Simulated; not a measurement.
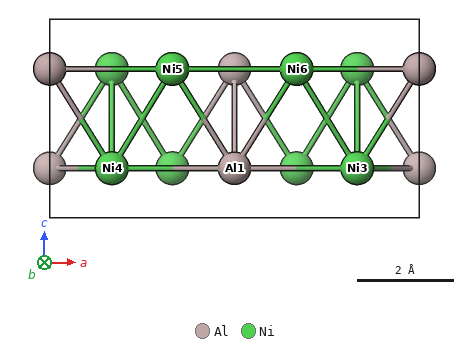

Fig. 1: The structure as given in the input (ball-and-stick view of the cell 2 times as large as that of the calculation, set on its symmetry axes, along the b axis; atoms are numbered from 1 in the order of the input). Near neighbours in the crystal (not all of them lie inside the picture): Al has 2 Al at 2.69 Å and 10 Ni at 2.47 to 2.61 Å; Ni has 5 Al at 2.47 to 2.61 Å and 7 Ni at 2.51 to 2.60 Å.

**What a change does: band-structure calculation on AlNi2**

System: AlNi2 (Cmcm, 6 atoms in the cell).
Method of run 1: DFT r2SCAN, scalar-relativistic, plane waves, PAW, no spin polarisation.

The structure was made by a generator, so it may or may not be a known phase. Text and figures count atoms from 1; the logs count them from 0 in places.

Input file, run 1:
```yaml
crystal:
  lattice:
    - [3.8680320145, -2.1813838854, 0.0]
    - [3.8680320145, 2.1813838854, 0.0]
    - [0.0, 0.0, 4.1571602434]
  atoms:
    - { symbol: Al, position: [0.1962770194, 0.8037229806, 0.25] }
    - { symbol: Al, position: [0.8037229806, 0.1962770194, 0.75] }
    - { symbol: Ni, position: [0.5098251521, 0.1540492232, 0.25] }
    - { symbol: Ni, position: [0.8459507768, 0.4901748479, 0.25] }
    - { symbol: Ni, position: [0.1540492232, 0.5098251521, 0.75] }
    - { symbol: Ni, position: [0.4901748479, 0.8459507768, 0.75] }
basis:
  ecutwfc: 500
kpoints:
  mp_grid: { grid: [10, 10, 10] }
  band_path:
    path:
      - [[0.0, 0.0, 0.0], [0.5, 0.5, 0.0], [0.32951043, 0.67048957, 0.0]]
      - [[-0.32951043, 0.32951043, 0.0], [0.0, 0.0, 0.0], [0.0, 0.0, 0.5], [-0.32951043, 0.32951043, 0.5]]
      - [[0.32951043, 0.67048957, 0.5], [0.5, 0.5, 0.5], [0.5, 0.5, 0.0]]
      - [[0.0, 0.0, 0.0], [0.0, 0.5, 0.0], [0.0, 0.5, 0.5], [0.0, 0.0, 0.5], [0.5, 0.5, 0.5]]
    npoints: 14
hamiltonian:
  xc: r2scan
scf:
  occupations: { method: gaussian, width: 0.1 }
  n_extra_bands: 15
output:
  forces: true
  stress: true
  eigenvalues: true
  populations: true
  dos: { projected: true, de: 0.02, nscf_kmesh: { grid: [12, 12, 12] } }
  bader: true
```

Launched with:
```bash
dft run input.yaml --threads 4 --pin off --max-ram 8192MiB --backend cpu --events-out ev --progress --plain --runs-dir out
```

Hardware: 4 threads of Arm Neoverse V1, 24 GiB of memory available, shared host.

Output, shortened to warnings, some set-up lines, iterations and results (run 1):
```
Basis set: ecut = 500 eV, 1743 PW (Γ), exchange–correlation on 144×144×128 points (64 copies of the dense FFT grid, shifted against one another)
Symmetry: 8 space group operations
k-points: 186 of 1000
Initial density: superposition of atomic densities (neutral atoms: chi_scale 0, normalization atom), corrected by the library's trained network
[...]
SCF iter   1: F=—  HF=-24464.335248 eV  |F-HF|=—  |Δ(HF+E_count)|=         —  Δρ=2.89e-2  dr2=4.49e-1  dr2_τ=1.78e-1  ethr=1.77e-3  ⟨swp⟩=5.1  Hψ=39136  notcnv=0  defer=546
SCF iter   2: F=—  HF=-24464.556295 eV  |F-HF|=—  |Δ(HF+E_count)|=   2.21e-1  Δρ=1.53e-2  dr2=7.03e-2  dr2_τ=2.86e-3  ethr=5.76e-4  ⟨swp⟩=2.6  Hψ=17672  notcnv=0  defer=1493
SCF iter   3: F=—  HF=-24464.536558 eV  |F-HF|=—  |Δ(HF+E_count)|=   1.97e-2  Δρ=9.13e-3  dr2=5.01e-2  dr2_τ=1.32e-4  ethr=9.01e-5  ⟨swp⟩=2.1  Hψ=17018  notcnv=0  defer=1493
SCF iter   4: F=—  HF=-24464.529707 eV  |F-HF|=—  |Δ(HF+E_count)|=   6.85e-3  Δρ=1.74e-3  dr2=2.06e-3  dr2_τ=6.19e-5  ethr=6.42e-5  ⟨swp⟩=1.5  Hψ=9569  notcnv=0  defer=1493
SCF iter   5: F=—  HF=-24464.529594 eV  |F-HF|=—  |Δ(HF+E_count)|=   1.13e-4  Δρ=7.51e-4  dr2=4.35e-4  dr2_τ=8.10e-6  ethr=2.64e-6  ⟨swp⟩=2.1  Hψ=15533  notcnv=0  defer=1487
SCF iter   6: F=—  HF=-24464.529530 eV  |F-HF|=—  |Δ(HF+E_count)|=   6.42e-5  Δρ=8.56e-4  dr2=3.50e-4  dr2_τ=1.45e-6  ethr=5.58e-7  ⟨swp⟩=2.0  Hψ=13038  notcnv=0  defer=1487
SCF iter   7: F=—  HF=-24464.529491 eV  |F-HF|=—  |Δ(HF+E_count)|=   3.86e-5  Δρ=6.54e-5  dr2=1.58e-6  dr2_τ=6.06e-8  ethr=4.49e-7  ⟨swp⟩=1.8  Hψ=11061  notcnv=0  defer=1487
SCF iter   8: F=—  HF=-24464.529486 eV  |F-HF|=—  |Δ(HF+E_count)|=   5.63e-6  Δρ=1.88e-5  dr2=1.83e-7  dr2_τ=2.38e-9  ethr=2.03e-9  ⟨swp⟩=2.1  Hψ=13757  notcnv=0  defer=1487
SCF iter   9: F=—  HF=-24464.529486 eV  |F-HF|=—  |Δ(HF+E_count)|=   1.23e-8  Δρ=1.59e-5  dr2=1.02e-7  dr2_τ=6.49e-10  ethr=1.28e-10  ⟨swp⟩=10.5  Hψ=52964  notcnv=0
SCF iter  10: F=-24464.529486 eV  HF=-24464.529486 eV  |F-HF|=2.80e-10  |Δ(HF+E_count)|=   7.13e-9  Δρ=8.75e-7  dr2=8.48e-10  dr2_τ=5.51e-12  ethr=1.28e-10  ⟨swp⟩=4.6  …
SCF 1 converged in 10 iterations: F = -24464.529486 eV  dr2 = 8.48e-10
NSCF: frozen V_eff on 158 k-points
NSCF: frozen V_eff on 301 k-points
SCF converged after 10 iterations
Free energy (F): -24464.529486 eV
Harris-Foulkes:  -24464.529486 eV  (|F-HF|=2.80e-10)
Internal energy: -24464.509722 eV  (E = F + TS)
E sigma→0 (E₀):  -24464.519604 eV
Entropy (-TS):   -0.019763 eV (-3.294 meV/atom)
Fermi energy:    14.695179 eV
--- Per-component energies (eV) ---
  E_band       = -1395.917373
  E_kinetic    = 1186.827620
  E_local      = -17063.888936  (includes V_loc(G=0)·N_el)
  E_nonlocal   = 2589.557501
  E_hartree    = 7329.323541
  E_xc         = -390.547095
  E_vxc        = -534.178522  (∫ρ·V_xc dr)
  E_paw        = -7534.520049  (= ΣΔE_a)
  E_vpaw       = -2271.010743  (= ΣTr[D̂ρ^β])
  E_aug_tail   = 0.000905  (compensation charges beyond the density's cutoff)
  E_vtau       = 38.127599  (kinetic-family band-sum trace: ∫τ·v_τ [+ j·A + Jᵃ·Aᵃ] dr)
  E_ewald      = -10579.942718
  E_core_change = -1.320490  (= ΣΔE_core)
  E_smearing   = -0.019763  (= −TS)
  E_closure    = -0.000000  (closes the sum)
  Σ components = -24464.529486   (vs F -24464.529486, Δ=0.00e0)
--- Forces (eV/Å), atoms counted from 1 ---
  atom   1  Al     0.00000000    -0.03913820     0.00000000
  atom   2  Al     0.00000000     0.03913820     0.00000000
  atom   3  Ni    -0.03856187     0.02512703     0.00000000
  atom   4  Ni     0.03856187     0.02512703     0.00000000
  atom   5  Ni    -0.03856187    -0.02512703     0.00000000
  atom   6  Ni     0.03856187    -0.02512703     0.00000000
  max |Σ_I F_I| component: 0.00e0 eV/Å
--- Stress (GPa, compression-positive) ---
       -5.692490       0.000000       0.000000
        0.000000      -6.078517       0.000000
        0.000000       0.000000      -6.229936
  P = ⅓ Tr σ = -6.0003 GPa (-60.003 kbar)
--- Löwdin populations: 6 sites ---
  site symbol       q [e]
     0     Al      3.4826
     1     Al      3.4826
     2     Ni     17.5825
     3     Ni     17.5825
     4     Ni     17.5825
     5     Ni     17.5825
  spilling = 0.009035 (of n_electrons = 78.000000)
--- Bader charges: 6 sites ---
  site symbol  charge [e]  shift [e]
     0     Al      1.7784     0.0010
     1     Al      1.7784     0.0010
     2     Ni     -0.8892     0.0005
     3     Ni     -0.8892     0.0005
     4     Ni     -0.8892     0.0005
     5     Ni     -0.8892     0.0005
  estimated error of the sums over rays = 4.1e-4 e
```

The input of run 2 differs as follows (lines with − go, lines with + come):
```diff
-  ecutwfc: 500
+  ecutwfc: 420
-  xc: r2scan
+  xc: pbe
+  write_density: true
+  write_potential: true
+  elf: true
+  volumetric_format: npy
```

Predict how the results change.

The total energies belong to different methods, so their difference says nothing on which is more stable or more accurate. The pressure goes from −6.00 to 0.02 GPa. The largest force goes from 0.046 to 0.003 eV/Å. The functional changes from r2SCAN to PBE. The SCF takes 7 iterations against 10. The plane waves at Γ go from 1743 to 1375. On the same kind of shared host run 2 took about 0.57 times as long.

Output, shortened to warnings, some set-up lines, iterations and results (run 2):
```
Basis set: ecut = 420 eV, 1375 PW (Γ), exchange–correlation on 60×60×60 points (8 copies of the dense FFT grid, shifted against one another)
Symmetry: 8 space group operations
k-points: 186 of 1000
Initial density: superposition of atomic densities (neutral atoms: chi_scale 0, normalization atom), corrected by the library's trained network
[...]
SCF iter   1: F=—  HF=-24436.584448 eV  |F-HF|=—  |Δ(HF+E_count)|=         —  Δρ=4.03e-3  dr2=2.91e-3  ethr=1.77e-3  ⟨swp⟩=5.2  Hψ=38642  notcnv=0  defer=534
SCF iter   2: F=—  HF=-24436.583679 eV  |F-HF|=—  |Δ(HF+E_count)|=   7.69e-4  Δρ=2.07e-3  dr2=9.58e-4  ethr=3.73e-6  ⟨swp⟩=2.1  Hψ=15836  notcnv=0  defer=677
SCF iter   3: F=—  HF=-24436.583783 eV  |F-HF|=—  |Δ(HF+E_count)|=   1.04e-4  Δρ=7.86e-4  dr2=2.98e-4  ethr=1.23e-6  ⟨swp⟩=2.6  Hψ=14095  notcnv=0  defer=677
SCF iter   4: F=—  HF=-24436.583752 eV  |F-HF|=—  |Δ(HF+E_count)|=   3.11e-5  Δρ=2.82e-4  dr2=5.42e-5  ethr=3.82e-7  ⟨swp⟩=1.5  Hψ=10117  notcnv=0  defer=677
SCF iter   5: F=—  HF=-24436.583586 eV  |F-HF|=—  |Δ(HF+E_count)|=   1.66e-4  Δρ=7.65e-5  dr2=4.94e-6  ethr=6.95e-8  ⟨swp⟩=2.0  Hψ=9053  notcnv=0  defer=677
SCF iter   6: F=—  HF=-24436.583585 eV  |F-HF|=—  |Δ(HF+E_count)|=   1.02e-6  Δρ=1.53e-5  dr2=1.25e-7  ethr=6.34e-9  ⟨swp⟩=2.2  Hψ=11373  notcnv=0  defer=677
SCF iter   7: F=-24436.583584 eV  HF=-24436.583584 eV  |F-HF|=9.53e-9  |Δ(HF+E_count)|=   2.90e-8  Δρ=6.20e-6  dr2=1.21e-8  ethr=1.28e-10  ⟨swp⟩=14.0  Hψ=70802  notcnv=0
SCF 1 converged in 7 iterations: F = -24436.583584 eV  dr2 = 1.21e-8
NSCF: frozen V_eff on 158 k-points
NSCF: frozen V_eff on 301 k-points
SCF converged after 7 iterations
Free energy (F): -24436.583584 eV
Harris-Foulkes:  -24436.583584 eV  (|F-HF|=9.53e-9)
Internal energy: -24436.563665 eV  (E = F + TS)
E sigma→0 (E₀):  -24436.573625 eV
Entropy (-TS):   -0.019919 eV (-3.320 meV/atom)
Fermi energy:    14.879514 eV
--- Per-component energies (eV) ---
  E_band       = -1296.366371
  E_kinetic    = 1187.478825
  E_local      = -17029.864529  (includes V_loc(G=0)·N_el)
  E_nonlocal   = 2569.691936
  E_hartree    = 7300.833682
  E_xc         = -421.712496
  E_vxc        = -499.338142  (∫ρ·V_xc dr)
  E_paw        = -7463.050310  (= ΣΔE_a)
  E_vpaw       = -2126.003644  (= ΣTr[D̂ρ^β])
  E_aug_tail   = 0.001944  (compensation charges beyond the density's cutoff)
  E_ewald      = -10579.942718
  E_smearing   = -0.019919  (= −TS)
  E_closure    = -0.000000  (closes the sum)
  Σ components = -24436.583584   (vs F -24436.583584, Δ=0.00e0)
--- Forces (eV/Å), atoms counted from 1 ---
  atom   1  Al     0.00000000    -0.00200518     0.00000000
  atom   2  Al     0.00000000     0.00200518     0.00000000
  atom   3  Ni     0.00186933     0.00205488     0.00000000
  atom   4  Ni    -0.00186933     0.00205488     0.00000000
  atom   5  Ni     0.00186933    -0.00205488     0.00000000
  atom   6  Ni    -0.00186933    -0.00205488     0.00000000
  max |Σ_I F_I| component: 0.00e0 eV/Å
--- Stress (GPa, compression-positive) ---
        0.038586       0.000000       0.000000
        0.000000       0.013429       0.000000
        0.000000       0.000000       0.016522
  P = ⅓ Tr σ = 0.0228 GPa (0.228 kbar)
--- Löwdin populations: 6 sites ---
  site symbol       q [e]
     0     Al      3.4861
     1     Al      3.4861
     2     Ni     17.5818
     3     Ni     17.5818
     4     Ni     17.5818
     5     Ni     17.5818
  spilling = 0.008985 (of n_electrons = 78.000000)
--- Bader charges: 6 sites ---
  site symbol  charge [e]  shift [e]
     0     Al      1.6557     0.0013
     1     Al      1.6557     0.0013
     2     Ni     -0.8278     0.0007
     3     Ni     -0.8279     0.0007
     4     Ni     -0.8278     0.0007
     5     Ni     -0.8278     0.0007
  estimated error of the sums over rays = 5.2e-4 e
```

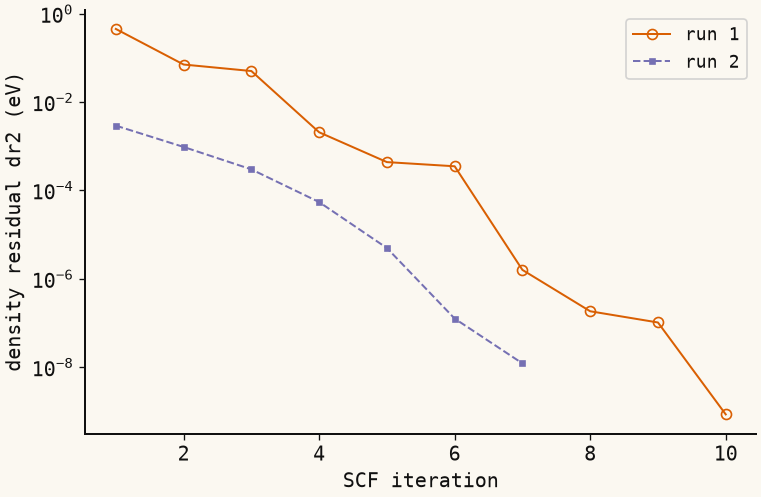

Fig. 2: Convergence of the two runs: density residual dr2 against the SCF iteration. Run 1 takes 10 iterations in all, and run 2 takes 7.

The two runs side by side:

| quantity | run 1 | run 2 |
| --- | --- | --- |
| outcome | converged | converged |
| free energy per atom (eV) | −4077.4216 | −4072.7639 |
| energy per atom, smearing taken to zero (eV) | −4077.4199 | −4072.7623 |
| gap on the mesh (eV) | 0.00 | 0.00 |
| pressure (GPa) | −6.00 | 0.02 |
| largest force (eV/Å) | 0.046 | 0.003 |
| SCF iterations | 10 | 7 |
| irreducible k-points | 186 | 186 |
| plane waves at Γ | 1743 | 1375 |
| wall time (shared host) | 77 s | 44 s |

For both runs: The run has no spin polarisation, so a magnetic state may lie lower. For run 1: The cell is under a tension of 6.0 GPa at this level, so it is not at its volume of zero pressure.
